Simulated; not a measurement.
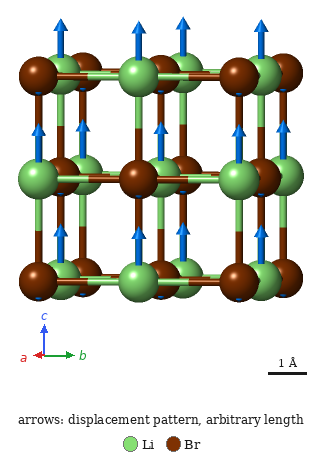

The lowest optical mode of solid LiBr (a generated structure), space group Fm-3m (No. 225), at the zone centre. The blue arrows are the displacements of the atoms (eigenvector over the root of the mass), of arbitrary overall length and sign. A ball-and-stick model of the conventional cell (4 times the calculation's cell), seen from a free direction. Lengths and directions refer to the drawn axes.

All numbers below come from DFT PBE, scalar-relativistic, plane waves, PAW. (plane-wave cutoff 420 eV; k-point mesh 8 × 8 × 8; occupations fixed; no spin polarisation)

Frequencies are those without the non-analytic (LO–TO) term.

Q: Is this crystal at a minimum with respect to the drawn distortion?

A: Yes: this softest mode has a real frequency, and so have all others here. That speaks for this wave vector alone: the rest of the zone isn't judged here. This is the T₁u mode (triply degenerate; one member of the set is drawn) at 141 cm⁻¹, the only optical level, infrared-active by symmetry. The Li sublattice moves against the Br sublattice, along c; it stretches short Br–Li bonds (2.76 Å); the kinetic energy is shared as Li 92 %, Br 8 %. Its infrared intensity is 17 (D/Å)²/amu for the set. The value is the transverse one; the longitudinal partner lies at 321 cm⁻¹.

The PBE phonon run behind this needed 53 s (wall time) on one thread of AMD EPYC 9R45 (Zen 5), with a peak memory of 0.72 GiB. Command: `dft run input.yaml --threads 1 --pin off --max-ram 2048MiB --backend cpu --events-out ev --progress --plain --runs-dir out`. The host was shared, and the program was a development build.
